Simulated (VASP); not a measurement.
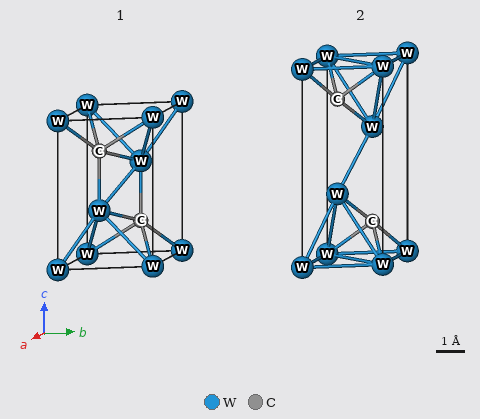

Two geometries of solid W$_{3}$C$_{2}$ (a generated structure, set up in P-3m1), drawn at one scale. One is the start of a relaxation, the other its converged end. A ball-and-stick model of the cell of the calculation, seen slightly off an axis.

The calculation used Kohn-Sham DFT of a periodic cell, PBE, VASP PAW PBE potentials, recommended in VASP. Settings: plane-wave cutoff 600 eV; k-point mesh 6 × 6 × 4; occupations gaussian; smearing width 0.1 eV; no spin polarisation.

**Which one is relaxed?**

Structure 2 is the relaxed one. The run lets cell and atoms move. The energy falls by 564 meV per atom in 45 geometry steps. Largest force component: 2.3 eV/Å at the start, 0.025 eV/Å at the end. The pressure goes from −1.17 to −0.08 GPa. The largest moves relative to the cell, 0.50 Å, are those of C atoms. By element the largest moves are C 0.50 Å, W 0.08 Å. Cell: a = b 3.579 → 3.027 Å (−15.4 %), c 5.569 → 7.404 Å (+33.0 %). Volume −4.9 %. Some distances before and after: C–W 2.227 → 3.544 Å, W–W 3.579 → 3.027 Å, C–W 2.476 → 2.187 Å, W–W 2.623 → 2.900 Å. Near contacts open: C–W (2.23 → 3.54 Å). Among the angles between lasting bonds that change: W–C–W 112.3° → 90.2°, W–C–W 75.9° → 91.1°, W–C–W 163.1° → 178.2°. The space group stays P-3m1 (No. 164). It ran on 1 thread of Intel(R) Xeon(R) Platinum 8488C (Sapphire Rapids), on a shared host.

Run time: the PBE cell relaxation behind this (5 atoms in its input) took 22 min (wall time) on one MPI rank of Intel Xeon Platinum 8488C (Sapphire Rapids). Launch command: `mpirun -np 1 vasp_std > vasp.out`. The machine was shared with other jobs.
